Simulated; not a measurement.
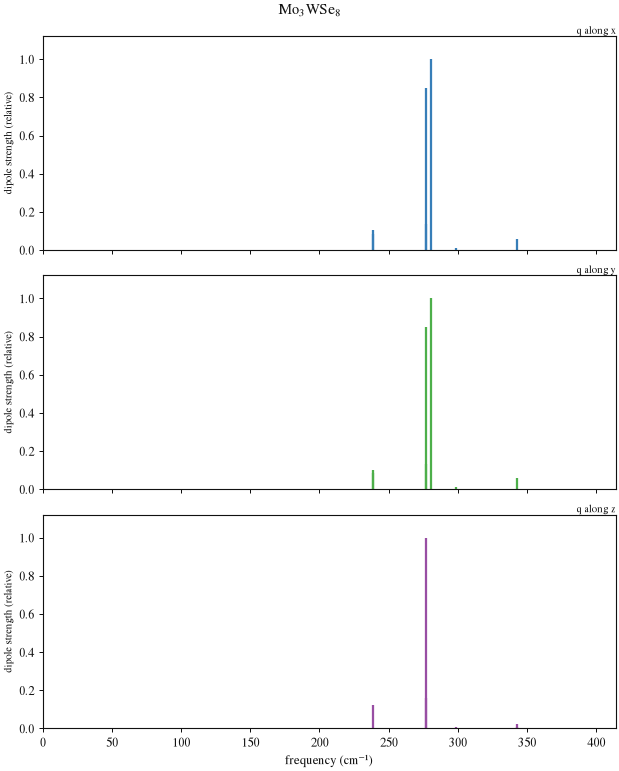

Method: optical phonons of an insulator on the approach to the zone centre along x, y and z with the field of polar modes, imaginary frequencies are negative; plane waves with PAW datasets. Level: PBE, no spin polarisation.

- wave cutoff: 420 eV
- k mesh: 12×12×1
- occupations: fixed
- pressure: 0 GPa

The given structure:
```
CELL_PARAMETERS angstrom
3.32058 0.00000 0.00000
-1.66029 2.87571 0.00000
0.00000 0.00000 30.31879
ATOMIC_POSITIONS crystal
Mo 0.66667 0.33333 0.25044
Mo 0.66667 0.33333 0.74956
Mo 0.33333 0.66667 0.50000
W 0.33333 0.66667 0.00000
Se 0.33333 0.66667 0.30549
Se 0.33333 0.66667 0.80460
Se 0.66667 0.33333 0.05536
Se 0.66667 0.33333 0.55504
Se 0.33333 0.66667 0.19540
Se 0.33333 0.66667 0.69451
Se 0.66667 0.33333 0.94464
Se 0.66667 0.33333 0.44496
```

**Figure.** Polar optical modes, transverse and longitudinal, for each direction of approach to the zone centre for Mo₃WSe₈, space group P-6m2 (No. 187) (cell built by us, not taken from a database). Each panel is scaled to its strongest line.

Along x the polar lines lie at 238.7, 239.0, 277.0, 277.0, 280.4, 342.5 cm⁻¹; along y the polar lines lie at 238.7, 239.0, 277.0, 277.0, 280.4, 342.5 cm⁻¹; along z the polar lines lie at 238.7, 277.0, 277.0, 343.1 cm⁻¹ (lines above 2 % of the strongest).

The PBE phonon run behind this took 19 min of wall time on 4 threads of Intel Xeon at 2.7 GHz, with a peak memory of 5.4 GiB. Command: `dft run input.yaml --threads 4 --pin off --max-ram 8192MiB --backend cpu --events-out ev --progress --plain --runs-dir out`. The host was shared, so the time is rough. The program was a development build.
